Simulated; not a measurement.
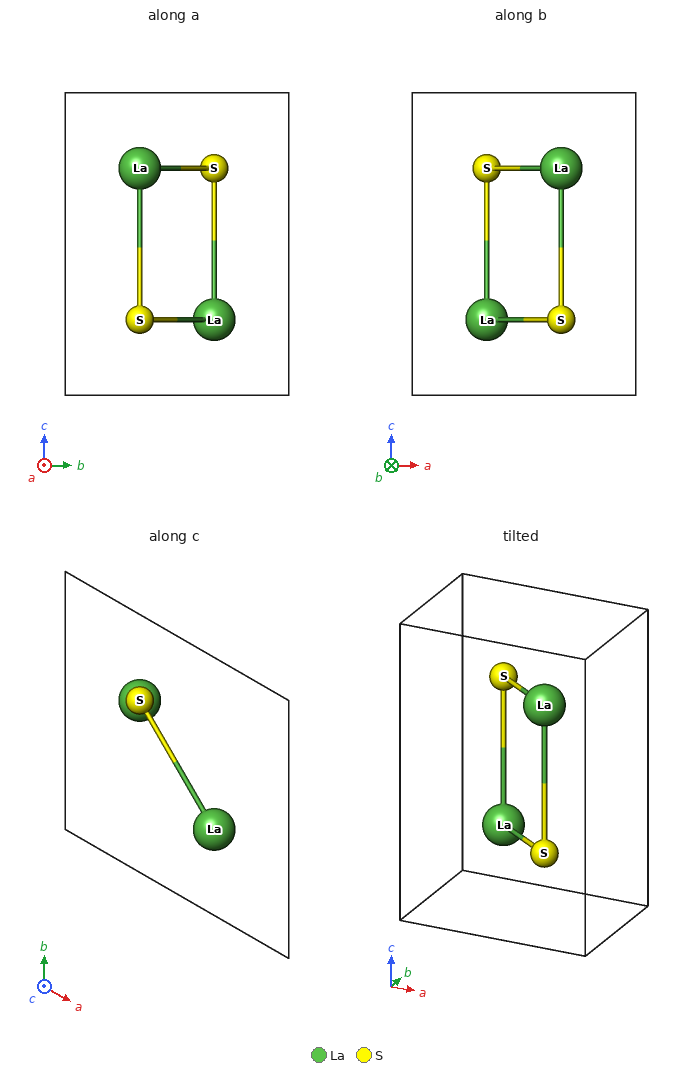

A ball-and-stick rendering, viewed along the a axis, along the b axis, along the c axis and slightly off an axis. The lines enclose the conventional unit cell; boundary atoms appear with their images.

Lattice parameters: a = 5.021 Å, b = 5.021 Å, c = 5.894 Å, α = 90.00°, β = 90.00°, γ = 120.00°.

Give the atomic positions as a table of Wyckoff sites.

Space group P6_3/mmc (No. 194).
| atom | site | x | y | z |
| --- | --- | --- | --- | --- |
| La | 2c | 0.6667 | 0.3333 | 0.7500 |
| S | 2d | 0.6667 | 0.3333 | 0.2500 |

Origin of the cell: a structure type filled with these elements by a generator (whether the compound takes this form wasn't checked). It was relaxed at fixed volume with DFT PBE, scalar-relativistic, plane waves, PAW.

Run time: the PBE fixed-volume relaxation behind this (4 atoms in its input) took 19 s on 2 threads of Arm Neoverse V1, with a peak memory of 0.48 GiB. The host was shared, and the program was a development build.
